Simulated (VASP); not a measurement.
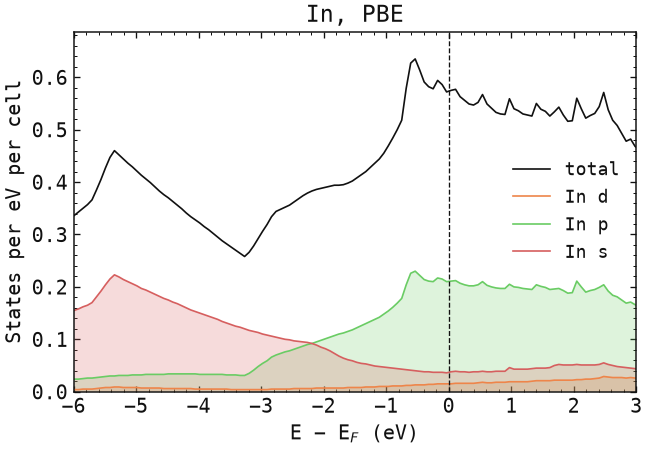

Density of states of simple cubic In, space group Pm-3m (No. 221), 1 atom in the cell (cubic a = 3.087 Å). Level of theory: PBE, VASP PAW PBE potentials, release 64 (In_d), no spin polarisation, no spin-orbit coupling, 12×12×12 k mesh in the self-consistent step, 520 eV cutoff, Fermi-Dirac smearing of 0.03 eV; code VASP 6.6.1. Energies are counted from the Fermi level. The partial curves are projected inside the PAW spheres; the rest of the total lies in parts that aren't drawn and between the spheres.

It is a metal. The density of states at the Fermi level is about 0.58 per eV and cell (mean within 0.25 eV). By projected weight, the states within 0.3 eV of the Fermi level are In p (80 %) and In s (14 %).

The density of states was taken on a 18×18×18 mesh with the tetrahedron method. Spin-orbit coupling is left out, which matters for In. This isn't the form of In at room conditions, which is tetragonal.

Run time: the VASP run behind this took 24 s of wall time on one MPI rank of Intel Xeon Platinum 8559C (Emerald Rapids). Command: `mpirun -np 1 vasp_std > vasp.out`. The host was shared with other jobs.
